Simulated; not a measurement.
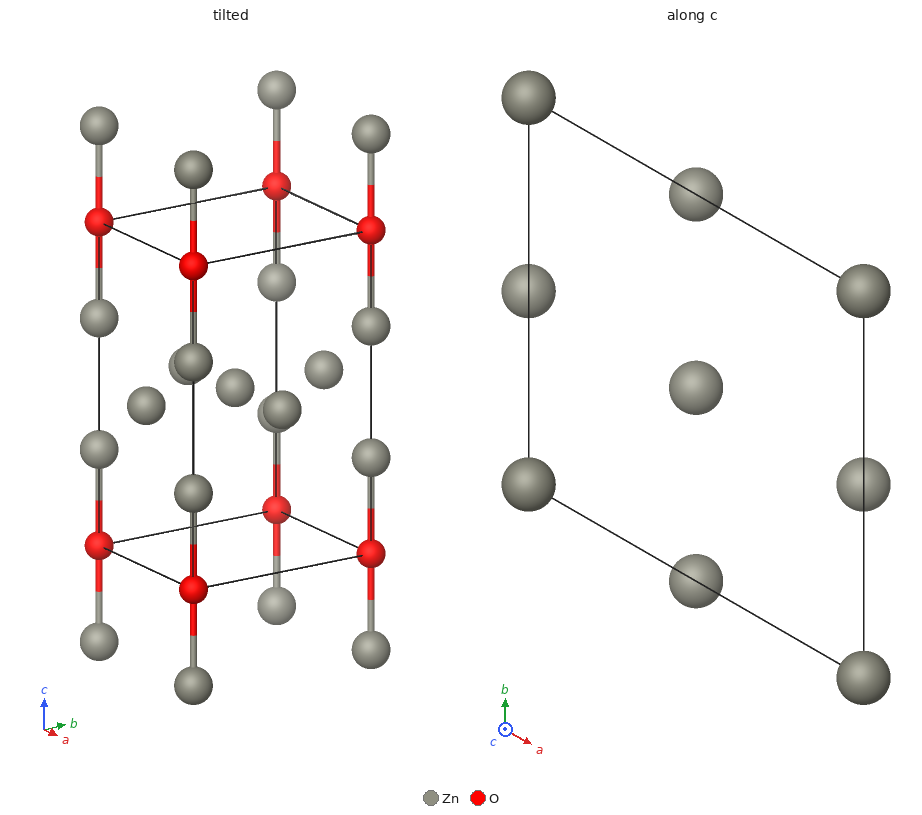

Ball-and-stick drawing of the structure, looking slightly off an axis and along the c axis. The wireframe shows the conventional unit cell. Finite groups of bonded atoms are drawn whole. Cell: a = 5.06 Å, b = 5.06 Å, c = 6.02 Å, α = 90.00°, β = 90.00°, γ = 120.00°.

Provenance: a random cell made by a generator, so it need not be a real form of the compound. Earlier steps of the study, as a rule a relaxation of our own, may have changed the cell and positions, so they can lie some per cent off the listed ones. It was run through an electronic-structure code as a DFT input.

Question: Describe the arrangement of the atoms.

Answer: The solid is Zn$_{5}$O. The atoms follow space group P6/mmm (No. 191); the Bravais lattice is primitive hexagonal. Counting shared atoms by their share gives 5 Zn, 1 O, or 6 atoms. The O atoms are each bonded to two Zn in a linear arrangement at about 1.8 Å. Zn takes two kinds of site: 2e with one O at about 1.8 Å; 3g with no bonds drawn. Some metal-metal contacts may not be counted. The bonds build separate Zn2O groups; some Zn atoms get no bond from the drawing's distance rule.

Computed with an electronic-structure code, DFT PBE, scalar-relativistic, plane waves, PAW. Settings: plane-wave cutoff 420 eV, 12×12×6 k-mesh, Gaussian smearing of 0.1 eV, no spin polarisation.

Question: What does the calculation say: metal or gapped?

Answer: No gap: in this calculation bands cross the Fermi level.

Question: Predict the Bader charges.

Answer: Zn +0.02 to +0.54 e; O -1.13 e.

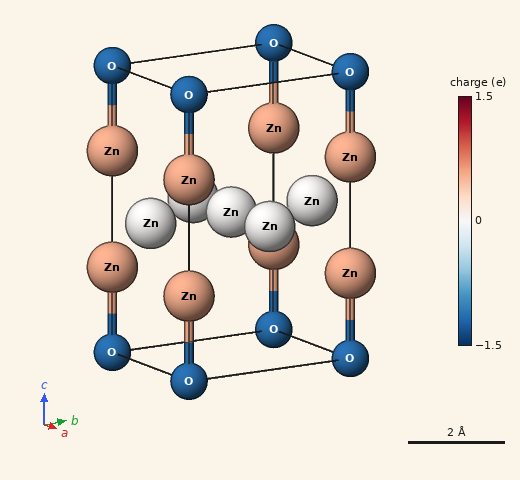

The atoms coloured by those charges. The run's cell of 6 atoms is drawn.

Question: Is the structure relaxed at this level of theory?

Answer: Yes. All forces vanish to within 0.01 eV/Å. The pressure is 0.0 GPa, close to zero.

Run time: the PBE single point behind this (6 atoms in its input) took 4.5 min of wall time on one thread of Intel Xeon at 2.5 GHz (Skylake/Cascade Lake), with a peak memory of 0.8 GiB. Command: `dft run input.yaml --threads 1 --pin off --max-ram 2560MiB --backend cpu --events-out ev --progress --plain --runs-dir out`. The host was shared, and the program was a development build.
